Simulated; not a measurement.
Input file:

```
crystal:
  lattice:
    - [5.8143213559, 0.0, 0.0]
    - [0.0, 5.8143213559, 0.0]
    - [0.0, 0.0, 5.8143213559]
  atoms:
    - { symbol: Al, position: [0.0, 0.0, 0.0] }
    - { symbol: As, position: [0.25, 0.25, 0.25] }
    - { symbol: In, position: [0.5, 0.5, 0.0] }
    - { symbol: As, position: [0.75, 0.75, 0.25] }
    - { symbol: In, position: [0.5, 0.0, 0.5] }
    - { symbol: As, position: [0.75, 0.25, 0.75] }
    - { symbol: In, position: [0.0, 0.5, 0.5] }
    - { symbol: As, position: [0.25, 0.75, 0.75] }
kpoints:
  mp_grid: { grid: [4, 4, 4] }
hamiltonian:
  xc: pbe
scf:
  occupations: { method: fermi_dirac, width: 0.02 }
relax:
  f_tol: 0.005
  cell: {}
output:
  write_density: true
  write_potential: true
  elf: true
  volumetric_format: npy
```

Run with:

```sh
dft run input.yaml --threads 4 --pin off --max-ram 6451MiB --backend cpu --events-out ev --progress --plain --runs-dir out
```

Below, planes, directions and counts refer to the conventional cell (a = 6.07 Å, b = 6.07 Å, c = 6.07 Å, α = 90.00°, β = 90.00°, γ = 90.00°).

The fields are those of the run's last geometry, not of the input's.

Space group P-43m; started from the ordered alloy on zincblende lattice prototype, which need not be the ambient phase.

Method: DFT, PBE, plane waves, PAW.

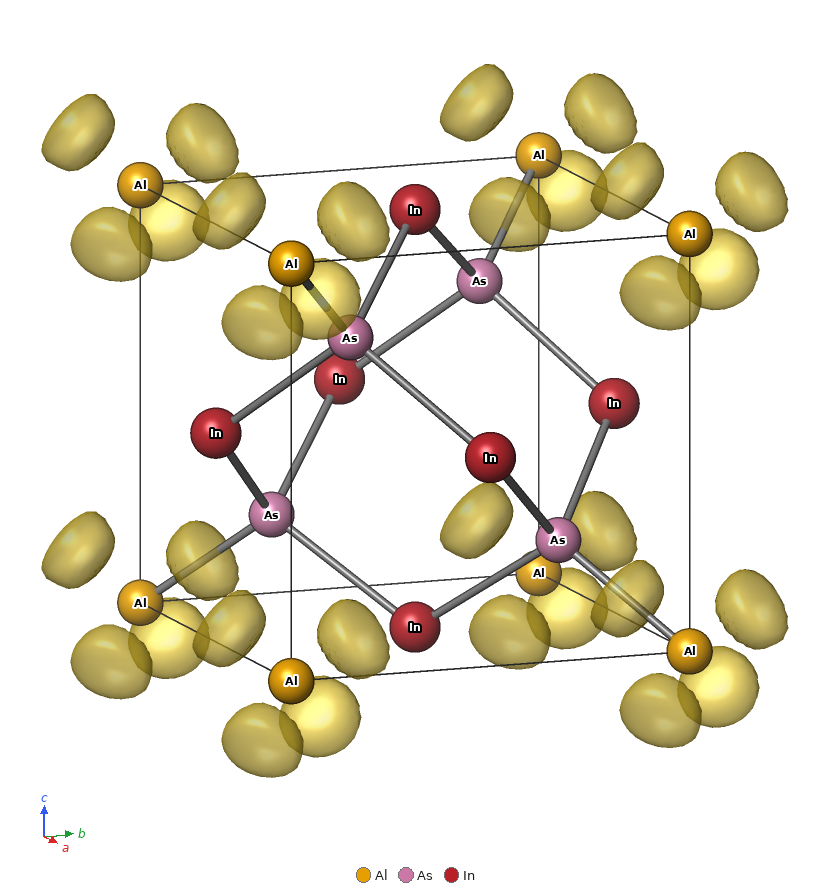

AlIn3As4. Isosurface of the electron localisation function at 0.8 (yellow), seen slightly off an axis. Only the valence region is drawn (cores and ρ < 0.01 e/Å³ removed). Sticks mark near contacts.

Core electrons are frozen (PAW), and the valence fields are smoothed inside the atomic spheres.

What do the ELF domains correspond to?

The surface consists of four regions between bonded Al–As atoms (shared pairs), counted in one cell of 8 atoms. Regions shared between cells count once. Along the contacts the grid gives the following. Al–As (2.51 Å): the ELF peaks at about 0.90 between the atoms; a shared electron pair. In–As (2.67 Å): the ELF peaks at about 0.75 between the atoms, as expected for localised, covalent bonding.

Run time: the PBE relaxation behind this (8 atoms in its input) took 27 s on 4 threads of AMD EPYC 7R43 (Zen 3), with a peak memory of 0.73 GiB. The host was shared with other jobs. The program was a development build.
